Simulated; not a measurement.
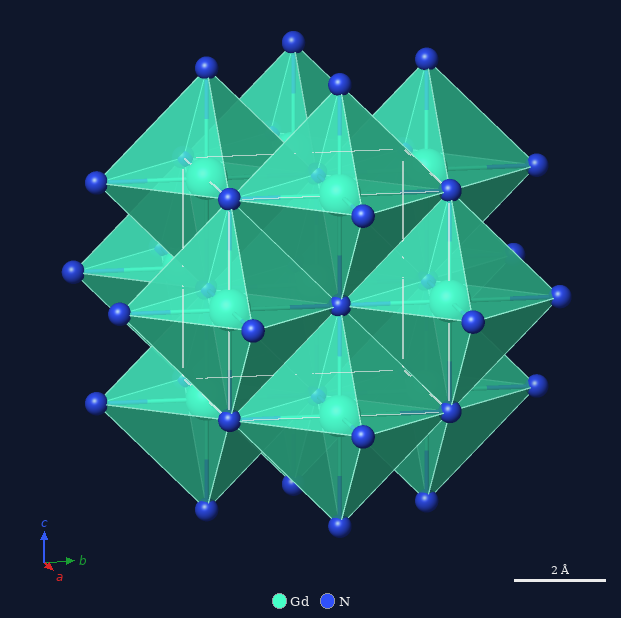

Polyhedral representation of a periodic structure, projected slightly off an axis. Lines trace the edges of the conventional unit cell. A few atoms beyond the faces are included.

GdN, rock salt (NaCl type), space group Fm-3m (No. 225), a = 4.986 Å, b = 4.986 Å, c = 4.986 Å, α = 90.00°, β = 90.00°, γ = 90.00°. Starting structure: a structure type known for this compound. Earlier steps of the study may have refined or changed the cell and positions. It went into a calculation with the program.

This one geometry was computed with an electronic-structure code (DFT, plane waves, PAW) at five levels of theory: PBE, PBEsol, LDA, PBE with spin-orbit coupling and r2SCAN.

Which level gives the highest pressure at this volume, and what does that say about its equilibrium volume?

Answer. Highest: PBE with spin-orbit coupling (-0.4 GPa), which points to the largest equilibrium volume. Lowest, with the smallest volume: LDA (-9.5 GPa). Levels within 0.5 GPa of each other can't be told apart.

How does the band gap change with the level of theory?

Answer. All levels give a metal.

Collect the results in a table.

Answer.
| level | cutoff (eV) | k-mesh of the run's cell | gap (eV) | pressure (GPa) |
| --- | --- | --- | --- | --- |
| PBE | 420 | 12×12×12 | metal | -8.9 |
| PBEsol | 420 | 12×12×12 | metal | -5.6 |
| LDA | 420 | 12×12×12 | metal | -9.5 |
| PBE with spin-orbit coupling | 420 | 12×12×12 | metal | -0.4 |
| r2SCAN | 500 | 12×12×12 | metal | -1.1 |

Gaps are taken on the k-mesh, the band path or extra points of each run.

Wall times with 2 atoms in the input: PBE single point, 1.4 s; PBEsol single point, 4.3 s; LDA single point, 4.9 s; r2SCAN single point, 11 s; PBE single point with spin-orbit coupling, 55 s. They ran on 2 threads of Intel Xeon Platinum 8259CL (Skylake/Cascade Lake). Launch command: `dft run input.yaml --threads 2 --pin off --max-ram 3072MiB --backend cpu --events-out ev --progress --plain --runs-dir out`. This isn't a like-for-like benchmark. The hosts were shared, and the program was a development build.
